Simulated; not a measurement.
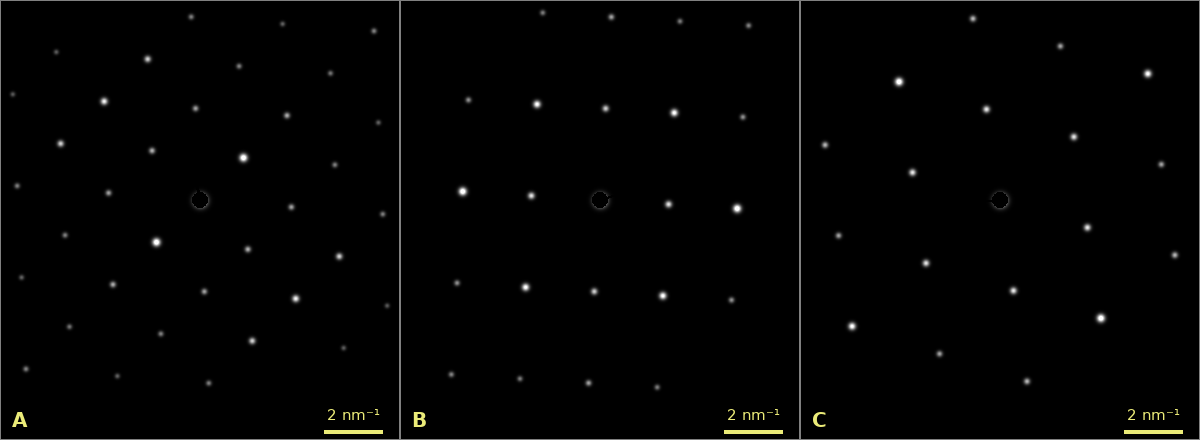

The patterns are kinematic simulations for 200 kV electrons (no multiple scattering; isotropic B = 0.5 Å²).

All three come from S, space group P4mm (No. 99), a = 4.156 Å, c = 4.711 Å. Structure: the end point of a relaxation with the program, DFT PBE, scalar-relativistic, plane waves, PAW; the starting structure was generated, so it need not be a known form of this composition.

| atom | site | symmetry | x | y | z |
| --- | --- | --- | --- | --- | --- |
| S | 1b | 4mm | 0.5000 | 0.5000 | 0.7568 |
| S | 2c | 2mm. | 0.0000 | 0.5000 | 0.9487 |

### Assign the zone axes [100], [101], [111] to A, B and C.

A is [100]: rectangular net of 0 0 1 at d = 4.71 Å and 0 1 0 at d = 4.16 Å, at 90.0°. B is [101]: rectangular net of 0 1 0 at d = 4.16 Å and 1 0 -1 at d = 3.12 Å, at 90.0°. C is [111]: centred rectangular net of -1 0 1 at d = 3.12 Å and 0 -1 1 at d = 3.12 Å, at 64.0°.

Time and hardware: the PBE cell relaxation behind this (3 atoms in its input) needed 78 s (wall time) on one thread (processor not recorded). The program was a development build.
